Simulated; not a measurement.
## Geometry relaxation, with input and output: BN

- system: BN (Fm-3m, 2 atoms in the cell)
- method: DFT, PBE, PAW with the program's default frozen-core files, scalar-relativistic, no spin polarisation

The structure was built on a prototype by a generator; it need not be a known phase. Its volume is 0.70 times that of the source entry. It belongs to a series of runs on one base structure; here: rocksalt relaxed under pressure, PAW files. Figures and captions count atoms from 1; the log counts them from 0 in places.

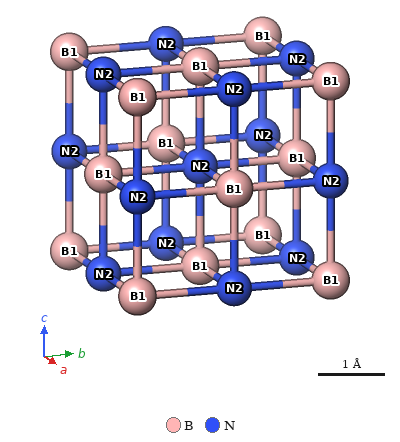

Fig. 1: The starting structure (ball-and-stick view of the cell 4 times as large as that of the calculation, set on its symmetry axes, seen slightly off an axis; atoms are numbered from 1 in the order of the input). Near neighbours in the crystal (not all of them lie inside the picture): B has 6 N at 1.56 Å; N has 6 B at 1.56 Å.

### Key numbers

```tsv
quantity	value
outcome	converged
space group (tolerance 0.01 Å)	Fm-3m (225)
electrons treated	8
free energy	−536.7128 eV
Fermi energy	24.279 eV
gap on the k-point mesh	4.35 eV
pressure	269.95 GPa
final volume	7.50 Å³
largest force (length of the vector) at the end	under 0.001 eV/Å
final cell	a = 2.197 Å, b = 2.197 Å, c = 2.197 Å, α = 60.00°, β = 60.00°, γ = 60.00°
hardware	1 thread of Intel Xeon (Granite Rapids), 32 GiB of memory available, shared host
wall time	3 s
peak memory	0.34 GiB
```

### Remarks

The cell was relaxed to the target pressure of the input; what is minimised is then the enthalpy E + pV.

### The input
```yaml
crystal:
  lattice:
    - [0.0, 1.5553742367, 1.5553742367]
    - [1.5553742367, 0.0, 1.5553742367]
    - [1.5553742367, 1.5553742367, 0.0]
  atoms:
    - { symbol: B, position: [0.0, 0.0, 0.0] }
    - { symbol: "N", position: [0.5, 0.5, 0.5] }
kpoints:
  mp_grid: { grid: [17, 17, 17] }
scf:
  occupations: { method: fermi_dirac, width: 0.05 }
hamiltonian:
  xc: pbe
  pseudopotentials: { kind: paw }
output:
  forces: true
  stress: true
  eigenvalues: true
  write_density: true
  write_potential: true
  elf: true
  volumetric_format: npy
relax:
  f_tol: 0.005
  max_steps: 40
  cell: { p_target: 270.0, stress_tol: 0.135 }
```

Launched with:
```bash
dft run input.yaml --threads 1 --pin off --max-ram 3584MiB --backend cpu --events-out ev --progress --plain --runs-dir out
```

### Output
```
Engine: dft, x86_64-unknown-linux-gnu
Pseudopotentials: kind: paw
Pseudopotential: B, paw, valence charge 3, recommended cutoff 420 eV (normal), B.paw
Pseudopotential: N, paw, valence charge 5, recommended cutoff 420 eV (normal), N.paw
Functional definition: PBE
  parameter kappa = 0.804
  parameter beta = 0.06672455060314922
  exchange = pbe_x(kappa = kappa, mu = beta*pi^2/3)
  correlation = pbe_c(beta = beta)
Crystal: 2 atoms, lattice volume = 7.525 Å³
Basis set: ecut = 420 eV, 169 PW (Γ), exchange–correlation on 30×30×30 points (8 copies of the dense FFT grid, shifted against one another)
Bands: 8, of which v1, the nominal top of the filled ones, is band 4 counted from 1 (3 counted from 0)
Symmetry: 48 space group operations
Space group: Fm-3m (ITA 225), of the structure as read, at distance tolerance 2.0e-5 Å
k-points: 165 of 4913
Non-local potential: B, projectors of the file, l = 0: 2, l = 1: 2, l = 2: 1
Non-local potential: N, projectors of the file, l = 0: 2, l = 1: 2, l = 2: 1
PAW form: soft (Blöchl's): semilocal exchange-correlation on the pseudo side does not see the compensation charge
PAW one-centre angular grid: B, 110 points (default); XC on 64 Gauss nodes
PAW one-centre angular grid: N, 110 points (default); XC on 64 Gauss nodes
Initial density: superposition of atomic densities (neutral atoms: chi_scale 0, normalization atom), corrected by the library's trained network
Initial wavefunctions: pseudopotential atomic-orbital guess
Functional: x = pbe(κ = 0.804, μ = 0.2195149727645171), c = pbe(β = 0.06672455060314922)
SCF iter   1: F=—  HF=-536.826403 eV  |F-HF|=—  |Δ(HF+E_count)|=         —  Δρ=5.95e-2  dr2=1.90e-1  ethr=1.77e-3  ⟨swp⟩=4.1  Hψ=8538  notcnv=0
preconditioner: auto → none  [insulator: Δε(μ)=4.820 eV  Ē_g=24.713 eV  σ=0.050 eV  W_gap=1.00  n_scr=0 (ndim 8)  ℏωp=38.3 eV  f_vac=0.000  D(μ)=0.00/eV (n_scr^D=0)  ε∞_Penn≈3.4]
SCF iter   2: F=—  HF=-536.759530 eV  |F-HF|=—  |Δ(HF+E_count)|=   6.69e-2  Δρ=1.28e-2  dr2=5.67e-3  ethr=1.77e-3  ⟨swp⟩=2.1  Hψ=3359  notcnv=0
SCF iter   3: F=—  HF=-536.758064 eV  |F-HF|=—  |Δ(HF+E_count)|=   1.47e-3  Δρ=5.26e-3  dr2=1.02e-3  ethr=7.09e-5  ⟨swp⟩=2.8  Hψ=2088  notcnv=0
SCF iter   4: F=—  HF=-536.757846 eV  |F-HF|=—  |Δ(HF+E_count)|=   2.18e-4  Δρ=8.75e-4  dr2=2.69e-5  ethr=1.27e-5  ⟨swp⟩=1.6  Hψ=1608  notcnv=0
SCF iter   5: F=—  HF=-536.757850 eV  |F-HF|=—  |Δ(HF+E_count)|=   4.35e-6  Δρ=8.45e-5  dr2=2.79e-7  ethr=3.37e-7  ⟨swp⟩=2.0  Hψ=1963  notcnv=0
SCF iter   6: F=-536.757850 eV  HF=-536.757850 eV  |F-HF|=1.47e-10  |Δ(HF+E_count)|=   2.15e-8  Δρ=3.94e-6  dr2=5.51e-10  ethr=1.25e-9  ⟨swp⟩=8.3  Hψ=8373  notcnv=0
SCF 1 converged in 6 iterations: F = -536.757850 eV  dr2 = 5.51e-10
  greatest PAW one-centre occupation: 0.820 electrons in one spin orbital (limit 2), on the N atom at site 1 (counted from 0), in its partial waves of l = 0
relax step   1: F+E_penalty+E_count = -536.75785025 eV  Δ(F+E_penalty+E_count) = +0.000e0 eV  max|allowed force component| = 4.602e-30 eV/Å  Δτ_max = 0.0000 Å  P = +265.505 GPa  Ω = 7.525 Å³  (6 SCF iters, dr2 threshold 1.00e-7 eV, accepted)
Crystal: 2 atoms, lattice volume = 7.508 Å³
Basis set: ecut = 420 eV, 137 PW (Γ), exchange–correlation on 30×30×30 points (8 copies of the dense FFT grid, shifted against one another)
Initial density: handed on by an earlier stage of this run
Initial wavefunctions: those handed on with the density
iter 1 solved again at ethr=3.94e-7 eV; its pass at ethr=3.10e-3 eV (dr2=3.15e-5 eV) is discarded
SCF iter   1: F=—  HF=-536.728175 eV  |F-HF|=—  |Δ(HF+E_count)|=         —  Δρ=8.07e-4  dr2=3.05e-5  ethr=3.94e-7  ⟨swp⟩=1.0  Hψ=9546  notcnv=0
preconditioner: auto → none  [insulator: Δε(μ)=4.346 eV  Ē_g=24.572 eV  σ=0.050 eV  W_gap=1.00  n_scr=0 (ndim 8)  ℏωp=38.3 eV  f_vac=0.000  D(μ)=0.00/eV (n_scr^D=0)  ε∞_Penn≈3.4]
SCF iter   2: F=—  HF=-536.728173 eV  |F-HF|=—  |Δ(HF+E_count)|=   2.62e-6  Δρ=2.07e-4  dr2=1.46e-6  ethr=3.81e-7  ⟨swp⟩=2.5  Hψ=1928  notcnv=0
SCF iter   3: F=—  HF=-536.728173 eV  |F-HF|=—  |Δ(HF+E_count)|=   3.60e-8  Δρ=9.32e-5  dr2=2.80e-7  ethr=2.50e-9  ⟨swp⟩=8.6  Hψ=8785  notcnv=0
SCF iter   4: F=-536.728173 eV  HF=-536.728173 eV  |F-HF|=2.78e-10  |Δ(HF+E_count)|=   4.64e-8  Δρ=5.68e-6  dr2=6.52e-10  ethr=2.50e-9  ⟨swp⟩=8.2  Hψ=8308  notcnv=0
SCF 2 converged in 4 iterations: F = -536.728173 eV  dr2 = 6.52e-10
relax step   2: F+E_penalty+E_count = -536.72817271 eV  Δ(F+E_penalty+E_count) = +2.968e-2 eV  max|allowed force component| = 2.252e-30 eV/Å  Δτ_max = 0.0000 Å  P = +268.481 GPa  Ω = 7.508 Å³  energy of the carried Pulay correction = +1.407e-4 eV  (4 SCF iters, dr2 threshold 2.00e-7 eV, accepted)
Crystal: 2 atoms, lattice volume = 7.498 Å³
iter 1 solved again at ethr=1.03e-7 eV; its pass at ethr=3.10e-3 eV (dr2=8.24e-6 eV) is discarded
SCF iter   1: F=—  HF=-536.712947 eV  |F-HF|=—  |Δ(HF+E_count)|=         —  Δρ=4.12e-4  dr2=7.96e-6  ethr=1.03e-7  ⟨swp⟩=1.0  Hψ=9540  notcnv=0
preconditioner: auto → none  [insulator: Δε(μ)=4.357 eV  Ē_g=24.594 eV  σ=0.050 eV  W_gap=1.00  n_scr=0 (ndim 8)  ℏωp=38.4 eV  f_vac=0.000  D(μ)=0.00/eV (n_scr^D=0)  ε∞_Penn≈3.4]
SCF iter   2: F=—  HF=-536.712952 eV  |F-HF|=—  |Δ(HF+E_count)|=   4.10e-6  Δρ=1.07e-4  dr2=3.87e-7  ethr=9.95e-8  ⟨swp⟩=2.5  Hψ=1933  notcnv=0
SCF iter   3: F=-536.712952 eV  HF=-536.712952 eV  |F-HF|=1.08e-8  |Δ(HF+E_count)|=   2.84e-9  Δρ=4.84e-5  dr2=7.46e-8  ethr=2.50e-9  ⟨swp⟩=7.9  Hψ=8261  notcnv=0
SCF 3 converged in 3 iterations: F = -536.712952 eV  dr2 = 7.46e-8
  greatest PAW one-centre occupation: 0.821 electrons in one spin orbital (limit 2), on the N atom at site 1 (counted from 0), in its partial waves of l = 0
relax step   3: F+E_penalty+E_count = -536.71295153 eV  Δ(F+E_penalty+E_count) = +1.522e-2 eV  max|allowed force component| = 1.183e-29 eV/Å  Δτ_max = 0.0000 Å  P = +270.004 GPa  Ω = 7.498 Å³  energy of the carried Pulay correction = +2.124e-4 eV  (3 SCF iters, dr2 threshold 2.00e-7 eV, accepted)
Initial wavefunctions: pseudopotential atomic-orbital guess (no wavefunctions were taken with the density)
iter 1 solved again at ethr=1.16e-9 eV; its pass at ethr=3.10e-3 eV (dr2=9.31e-8 eV) is discarded
SCF iter   1: F=—  HF=-536.712765 eV  |F-HF|=—  |Δ(HF+E_count)|=         —  Δρ=5.85e-5  dr2=8.10e-8  ethr=1.16e-9  ⟨swp⟩=3.4  Hψ=12944  notcnv=0
preconditioner: auto → none  [insulator: Δε(μ)=4.354 eV  Ē_g=24.593 eV  σ=0.050 eV  W_gap=1.00  n_scr=0 (ndim 8)  ℏωp=38.4 eV  f_vac=0.000  D(μ)=0.00/eV (n_scr^D=0)  ε∞_Penn≈3.4]
SCF iter   2: F=—  HF=-536.712771 eV  |F-HF|=—  |Δ(HF+E_count)|=   6.47e-6  Δρ=2.96e-5  dr2=2.03e-8  ethr=1.01e-9  ⟨swp⟩=1.0  Hψ=1320  notcnv=0
SCF iter   3: F=-536.712771 eV  HF=-536.712771 eV  |F-HF|=8.00e-11  |Δ(HF+E_count)|=   8.00e-9  Δρ=1.79e-6  dr2=1.14e-10  ethr=1.82e-12  ⟨swp⟩=5.3  Hψ=5968  notcnv=0
SCF 4 converged in 3 iterations: F = -536.712771 eV  dr2 = 1.14e-10
relax step   4: F+E_penalty+E_count = -536.71277129 eV  Δ(F+E_penalty+E_count) = +1.802e-4 eV  max|allowed force component| = 1.604e-29 eV/Å  Δτ_max = 0.0000 Å  P = +269.953 GPa  Ω = 7.498 Å³  stress off target by 4.67e-2 GPa  SCF on the basis re-selected at this cell (its energy is not comparable with the rows above)  (3 SCF iters)
```

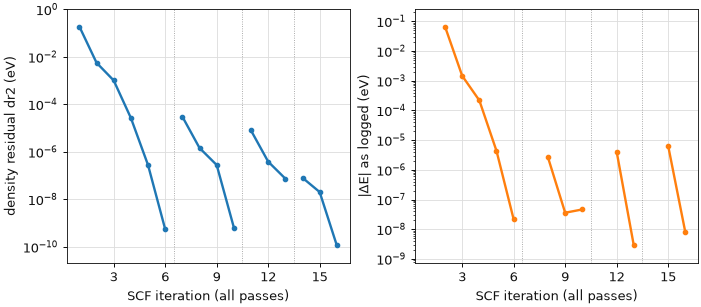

Fig. 2: Convergence of the self-consistent field: density residual dr2 and size of the energy change against the SCF iteration. The dotted lines part the SCF passes of the relaxation: geometry steps, rejected trials and re-solves on a re-selected basis. The passes take 6, 4, 3 and 3 iterations.

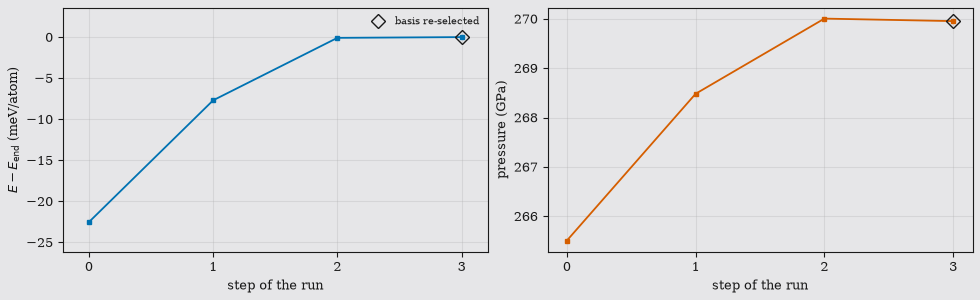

Fig. 3: Progress of the relaxation, step by step (the first geometry is step 0 here and step 1 in the log). The atoms keep their places relative to the cell (all moves are under 0.005 Å). Cell: a = b = c 3.111 → 3.107 Å (−0.1 %). Volume −0.4 %. The space group stays Fm-3m (No. 225). Over 2 geometry steps the energy rises by 22.4 meV per atom. All forces vanish by symmetry, so only the cell relaxes. Pressure: 265.51 GPa at the start and 269.95 GPa at the end. A last SCF at the same geometry on a re-selected plane-wave basis shifts the energy by +0.1 meV per atom.

```
basis re-selected at this cell: Δ(F+E_penalty+E_count) = +1.802e-4 eV, ΔP = -0.051 GPa vs the last step (what re-selecting the basis moved, of the pressure what is left beyond the Pulay correction that the steps carried, after the strain that the cell walked since its last selection, with what the two solves' SCF thresholds leave and, on support functions, any second-order correction that the steps lacked; it is no measure of the basis error at this ecutwfc). This SCF's stress stands 4.67e-2 GPa from its target on what of the cell is left free (relax.cell.stress_tol is 1.35e-1 GPa) and its largest allowed force component is 1.60e-29 eV/Å (relax.f_tol is 5.00e-3 eV/Å): within both
SCF converged after 3 iterations
Free energy (F): -536.712771 eV
Harris-Foulkes:  -536.712771 eV  (|F-HF|=8.00e-11)
Internal energy: -536.712771 eV  (E = F + TS)
E sigma→0 (E₀):  -536.712771 eV
Fermi energy:    24.279100 eV
--- Per-component energies (eV) ---
  E_band       = 87.628610
  E_kinetic    = 209.093938
  E_local      = -89.247775  (includes V_loc(G=0)·N_el)
  E_nonlocal   = 59.303865
  E_hartree    = 28.358786
  E_xc         = -99.084253
  E_vxc        = -123.832464  (∫ρ·V_xc dr)
  E_paw        = -208.152444  (= ΣΔE_a)
  E_vpaw       = -24.406730  (= ΣTr[D̂ρ^β])
  E_aug_tail   = 0.000099  (compensation charges beyond the density's cutoff)
  E_ewald      = -436.984989
  E_smearing   = -0.000000  (= −TS)
  E_closure    = 0.000000  (closes the sum)
  Σ components = -536.712771   (vs F -536.712771, Δ=0.00e0)
--- Forces (eV/Å), atoms counted from 1 ---
  atom   1  B     -0.00000000     0.00000000     0.00000000
  atom   2  N      0.00000000     0.00000000    -0.00000000
  max |Σ_I F_I| component: 2.26e-29 eV/Å
--- Stress (GPa, compression-positive) ---
      269.953326      -0.000000      -0.000000
       -0.000000     269.953326      -0.000000
       -0.000000      -0.000000     269.953326
  P = ⅓ Tr σ = 269.9533 GPa (2699.533 kbar)
--- Band table (eV; the first three rows and the last of 165) ---
  k-point 0: bands = ["-5.9133", "20.9515", "20.9515", "20.9515", "38.0809", "38.0809", "38.0809", "40.1964"]
  k-point 1: bands = ["-5.7916", "20.4283", "20.9258", "20.9258", "37.5094", "37.5094", "37.7817", "40.4022"]
  k-point 2: bands = ["-5.4268", "18.9901", "20.8688", "20.8688", "36.1132", "36.1132", "36.9852", "40.8834"]
  k-point 164: bands = ["5.6393", "8.6412", "9.0860", "13.5556", "32.3770", "33.5786", "40.0324", "41.3935"]
--- Relaxed structure (3 steps of the walk, 3 accepted, 1 SCFs on fresh bases) ---
  F+E_penalty+E_count = -536.71277129 eV   max|allowed force component| = 1.604e-29 eV/Å   (the final SCF, on the basis selected at the relaxed cell)
  cell:  # Å, volume = 7.4985 Å³
    - [-4.008624716504577e-34, 1.5535123010698821, 1.5535123010698821]
    - [1.5535123010698821, -3.1806267611590443e-34, 1.5535123010698821]
    - [1.5535123010698821, 1.5535123010698821, -1.273843008223897e-35]
  atoms:
    - { symbol: B, position: [2.1665206950479396e-37, -2.1665206950479396e-37, -3.073436334838996e-37] }
    - { symbol: N, position: [0.49999999999999994, 0.49999999999999994, 0.49999999999999994] }
```

### File rho_z.tsv
```
# z_ang	rho[e/angstrom^3]
# format = dft-planar-average/11
# lattice	-0.000000000	1.553512301	1.553512301
# lattice	1.553512301	-0.000000000	1.553512301
# lattice	1.553512301	1.553512301	-0.000000000
# sites	2
# site	5	-0.000000000	-0.000000000	0.000000000
# site	7	1.553512301	1.553512301	1.553512301
0.000000	6.561345e-1
0.146467	6.929206e-1
0.292933	7.950283e-1
0.439400	9.453732e-1
0.585866	1.120342e0
0.732333	1.282087e0
0.878799	1.393457e0
1.025266	1.444331e0
1.171732	1.444331e0
1.318199	1.393457e0
1.464665	1.282087e0
1.611132	1.120342e0
1.757599	9.453732e-1
1.904065	7.950283e-1
2.050532	6.929206e-1
```

### File v_z.tsv
```
# z_ang	v_es[eV]	v_tot[eV]
# format = dft-planar-average/11
# xc	pbe
# density_cutoff_ev	1680
# datasets	B=:simpson_from_first_knot:soft	N=:simpson_from_first_knot:soft
# lattice	-0.000000000	1.553512301	1.553512301
# lattice	1.553512301	-0.000000000	1.553512301
# lattice	1.553512301	1.553512301	-0.000000000
# sites	2
# site	5	-0.000000000	-0.000000000	0.000000000
# site	7	1.553512301	1.553512301	1.553512301
0.000000	2.071853e0	-1.216563e1
0.146467	2.605413e0	-1.175263e1
0.292933	3.565383e0	-1.113611e1
0.439400	4.242769e0	-1.094196e1
0.585866	4.418338e0	-1.125336e1
0.732333	3.968516e0	-1.208479e1
0.878799	3.050461e0	-1.323321e1
1.025266	2.241747e0	-1.413582e1
1.171732	2.241747e0	-1.413582e1
1.318199	3.050461e0	-1.323321e1
1.464665	3.968516e0	-1.208479e1
1.611132	4.418338e0	-1.125336e1
1.757599	4.242769e0	-1.094196e1
1.904065	3.565383e0	-1.113611e1
2.050532	2.605413e0	-1.175263e1
```

### Trajectory as extended XYZ (Å, eV, eV/Å), 4 frames, from step=1 to step=4
```
2
Lattice="0.0000 1.5554 1.5554 1.5554 0.0000 1.5554 1.5554 1.5554 0.0000" Properties=species:S:1:pos:R:3:forces:R:3 step=1 energy=-536.75785 pressure_GPa=265.51
B     0.0000    0.0000    0.0000    0.0000   0.0000   0.0000
N     1.5554    1.5554    1.5554    0.0000   0.0000   0.0000
2
Lattice="0.0000 1.5541 1.5541 1.5541 0.0000 1.5541 1.5541 1.5541 0.0000" Properties=species:S:1:pos:R:3:forces:R:3 step=2 energy=-536.72817 pressure_GPa=268.48
B     0.0000    0.0000    0.0000    0.0000   0.0000   0.0000
N     1.5541    1.5541    1.5541    0.0000   0.0000   0.0000
2
Lattice="0.0000 1.5535 1.5535 1.5535 0.0000 1.5535 1.5535 1.5535 0.0000" Properties=species:S:1:pos:R:3:forces:R:3 step=3 energy=-536.71295 pressure_GPa=270.00
B     0.0000    0.0000    0.0000    0.0000   0.0000   0.0000
N     1.5535    1.5535    1.5535    0.0000   0.0000   0.0000
2
Lattice="0.0000 1.5535 1.5535 1.5535 0.0000 1.5535 1.5535 1.5535 0.0000" Properties=species:S:1:pos:R:3:forces:R:3 step=4 energy=-536.71277 pressure_GPa=269.95
B     0.0000    0.0000    0.0000    0.0000   0.0000   0.0000
N     1.5535    1.5535    1.5535    0.0000   0.0000   0.0000
```

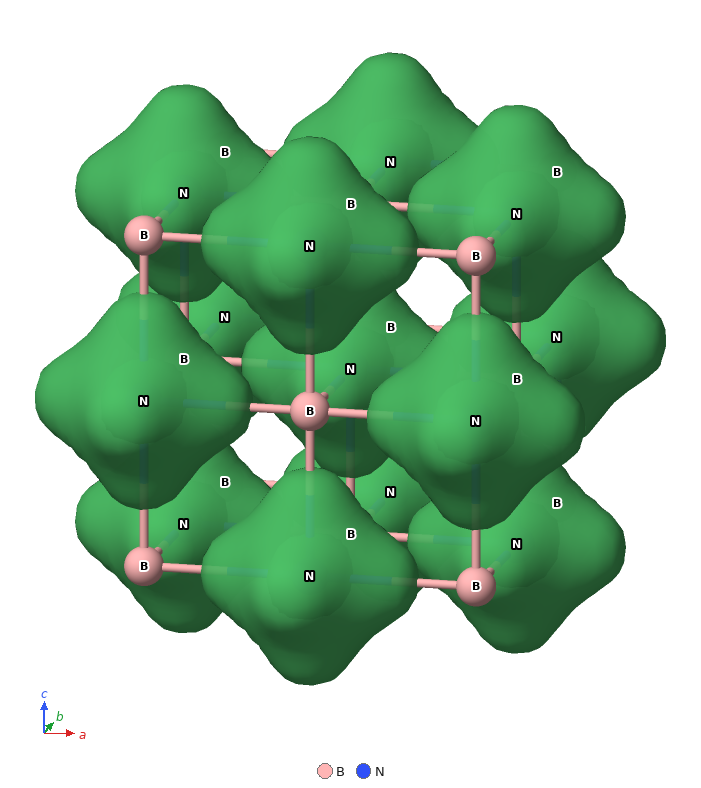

Fig. 4: Isosurface of the ELF at 0.6 (green), seen slightly off an axis. Core shells and regions of very low density are left out. Sticks mark near contacts. The outline is the cell set on symmetry axes. Profiles from the grid: B–N (1.55 Å): the ELF peaks at about 0.85 between the atoms (a shared but strongly polarised pair). The fields are those of the smooth PAW valence density.

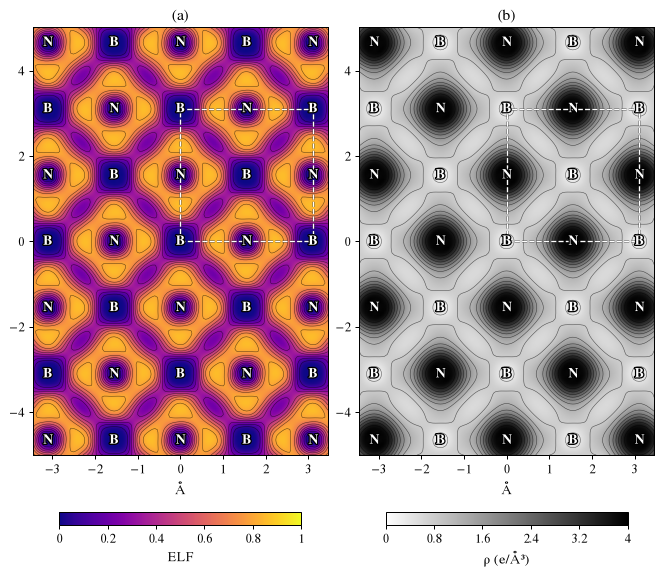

Fig. 5: (a) electron localisation function; (b) valence charge density (pseudo) on the (001) plane of the conventional cell. The section cuts through B and N sites. B–N (1.55 Å): ρ at the midpoint is about 1.4 e/Å³; the ELF peaks at about 0.85 between the atoms, which marks a polar covalent bond. Away from the nuclei the density in this plane falls to 0.58 e/Å³ at its lowest.
